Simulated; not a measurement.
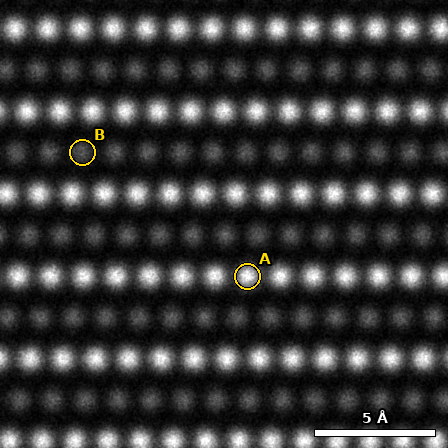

Z-contrast image of ThTe (R-3m, No. 166) along [101]. Simulated incoherent Z contrast: every atom adds Z^1.8 spread by a probe of 0.77 Å full width; channelling and multiple scattering are left out. The probe carries 25 % of its weight in a tail 2.5 times as wide. Shot noise was added. Structure: the end point of a relaxation at fixed volume with DFT PBEsol, scalar-relativistic, plane waves, PAW; the starting structure was generated, so it need not be a known form of this composition.

```
Th Te
1.0
     4.22674    0.00000    0.00000
    -2.11337    3.66046    0.00000
     0.00000    0.00000   11.68491
Th Te
3 3
Direct
  0.66667 0.33333 0.83333
  0.33333 0.66667 0.16667
  0.00000 0.00000 0.50000
  0.00000 0.00000 0.00000
  0.66667 0.33333 0.33333
  0.33333 0.66667 0.66667
```

Assign the marked columns.

Answer. A: Th (1 Th per 12.43 Å along the beam; the brightest kind). B: Te (1 Te per 12.43 Å along the beam; about 35 % of the brightest peak). Brightness is counted from the darkest point of the image.

The PBEsol fixed-volume relaxation behind this (2 atoms in its input) took 16 s of wall time on 4 threads of Arm Neoverse V1. Command: `dft run input.yaml --threads 4 --pin off --max-ram 4096MiB --backend cpu --events-out ev --progress --plain --runs-dir out`. The host was shared, and the program was a development build.
